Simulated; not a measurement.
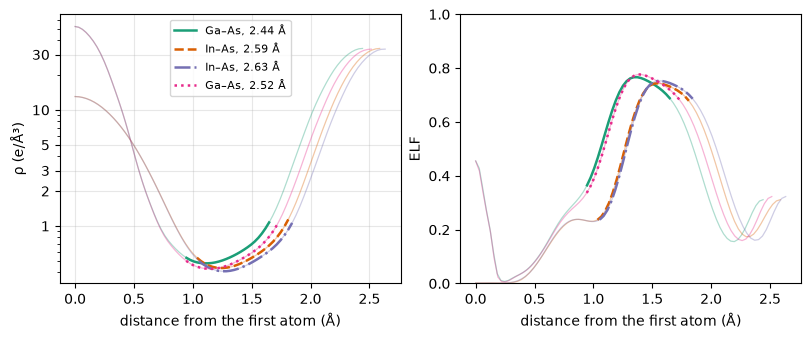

Figure 1: InGaAs$_{2}$. Valence electron density and electron localisation function along straight lines between neighbouring atoms. Thin, pale parts lie inside the atomic spheres.

Space group Ima2; a generated structure, not necessarily the stable one.

All numbers below come from DFT PBEsol, scalar-relativistic, plane waves, PAW.

In a PAW calculation such maps are meaningful between the atoms, not at the nuclei.

### Compare the contacts.

Ga–As (2.44 Å): the density is about 0.49 e/Å³ at the midpoint; the ELF peaks at about 0.75 between the atoms.
In–As (2.59 Å): ρ is about 0.44 e/Å³ halfway; the ELF peaks at about 0.75 between the atoms.
In–As (2.63 Å): ρ at the midpoint is about 0.41 e/Å³; the ELF peaks at about 0.75 between the atoms.
Ga–As (2.52 Å): the density is about 0.44 e/Å³ at the midpoint; the ELF peaks at about 0.80 between the atoms.

A run of the calculation behind this (16 atoms in its input) took 2.1 min of wall time on 4 threads of Arm Neoverse V1, with a peak memory of 2.3 GiB. The host was shared with other jobs. The program was a development build.
